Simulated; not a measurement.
Ta2Si

Input file:

```
crystal:
  lattice:
    - [2.9582090649, 0.0, 0.0]
    - [-1.4791045324, 2.5618841999, 0.0]
    - [0.0, 0.0, 13.4061984516]
  atoms:
    - { symbol: Ta, position: [0.3333333333, 0.6666666667, 0.5928861141] }
    - { symbol: Ta, position: [0.6666666667, 0.3333333333, 0.0928861141] }
    - { symbol: Ta, position: [0.3333333333, 0.6666666667, 0.9071138859] }
    - { symbol: Ta, position: [0.6666666667, 0.3333333333, 0.4071138859] }
    - { symbol: Si, position: [0.3333333333, 0.6666666667, 0.25] }
    - { symbol: Si, position: [0.6666666667, 0.3333333333, 0.75] }
basis:
  ecutwfc: 420
kpoints:
  mp_grid: { grid: [12, 12, 4] }
hamiltonian:
  xc: pbe
scf:
  occupations: { method: gaussian, width: 0.1 }
output:
  forces: true
  stress: true
  eigenvalues: true
  write_density: true
  write_potential: true
  elf: true
  volumetric_format: npy
relax:
  adjacent_minimum: "off"
  f_tol: 0.01
  max_steps: 80
  cell: { stress_tol: 0.05 }
```

Command:

```sh
dft run input.yaml --threads 1 --pin off --max-ram 2560MiB --backend cpu --events-out ev --progress --plain --runs-dir out
```

Below, planes, directions and counts refer to the conventional cell (a = 2.96 Å, b = 2.96 Å, c = 13.42 Å, α = 90.00°, β = 90.00°, γ = 120.00°).

The fields are those of the relaxed geometry.

Space group P6₃/mmc; a structure generated by program, which may or may not match a known phase.

All numbers below come from an electronic-structure code, DFT PBE, scalar-relativistic, plane waves, PAW.

### Predict the valence pseudo-density and electron localisation function between the atoms.

Ta–Si (2.71 Å): ρ at the midpoint is about 0.32 e/Å³; the ELF peaks at about 0.75 in the valence shell of Si, 0.9 Å from its nucleus, and is about 0.35 at the midpoint.
Ta–Ta (3.02 Å): the density is about 0.26 e/Å³ at the midpoint; the ELF is about 0.35 at the midpoint.

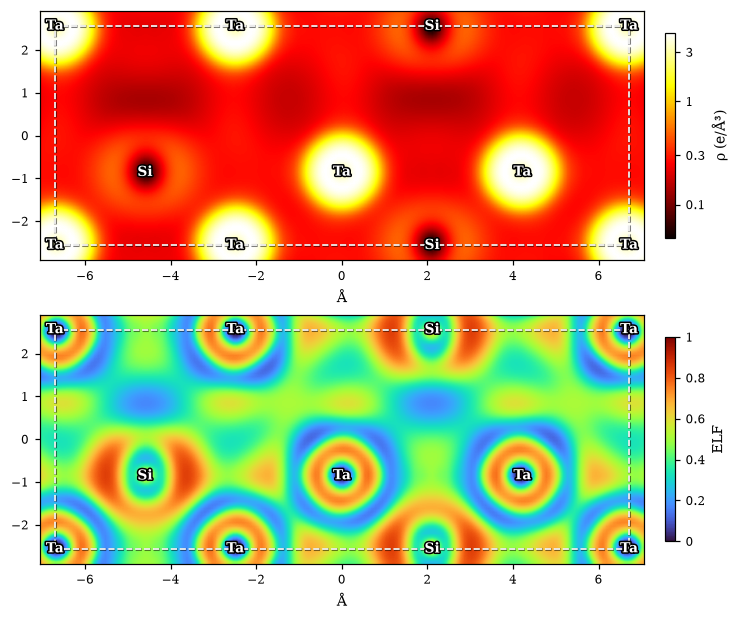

Computed valence pseudo-density and electron localisation function on the (110) plane of the conventional cell, in this order. 

The PBE cell relaxation behind this (6 atoms in its input) took 36 s of wall time on one thread of Intel Xeon 6975P-C (Granite Rapids), with a peak memory of 0.49 GiB. The host was shared with other jobs. The program was a development build.
